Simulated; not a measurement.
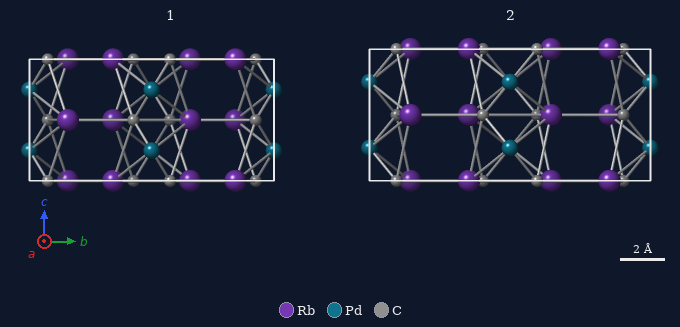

Two geometries of solid Rb$_{2}$PdC$_{2}$ (built on the K2SiP2-72 type type), drawn at one scale. One is the start of a relaxation, the other its converged end. A ball-and-stick model of the conventional cell (2 times the calculation's cell), seen along the a axis. Lengths and directions refer to the drawn axes.

The calculation used DFT, PBEsol, plane waves, PAW. Settings: plane-wave cutoff 420 eV; k-point mesh 6 × 6 × 6; occupations fermi dirac; smearing width 0.03 eV; no spin polarisation; cell and atoms relaxed; force threshold 0.01 eV/Å; at most 120 steps.

Which one is relaxed?

Structure 1 is the relaxed one. Over 11 accepted moves (14 points after the start) the energy falls by 2.760 eV per cell of the calculation. Largest force component: 1.9 eV/Å at the start, 0.0019 eV/Å at the end. The pressure goes from −8.12 to 0.01 GPa. The line search rejected the trial step at point 5 of the run, counted from 0. At 2 points the geometry stayed and the basis and grid were re-selected for the new cell (energy shift of 9.4 meV per cell of the calculation at most each time). The largest moves relative to the cell, 0.24 Å, are those of C atoms. By element the largest moves are C 0.24 Å, Rb 0.22 Å. Pd stays in place. Cell: a 6.813 → 7.084 Å (+4.0 %), b 12.878 → 11.207 Å (−13.0 %), c 6.044 → 5.570 Å (−7.8 %). Volume −16.6 %. Some distances before and after: C–Rb 3.484 → 3.876 Å, C–Rb 3.336 → 2.948 Å, Rb–Rb 3.738 → 3.388 Å, C–Rb 3.322 → 3.011 Å. The space group stays Ibam (No. 72).

The PBEsol relaxation behind this (10 atoms in its input) needed 3 min of wall time on 2 threads of AMD EPYC 7R13 (Zen 3), with a peak memory of 1 GiB. Command: `dft run input.yaml --threads 2 --pin off --max-ram 18432MiB --backend cpu --events-out ev --progress --plain --runs-dir out`. The host was shared, and the program was a development build.
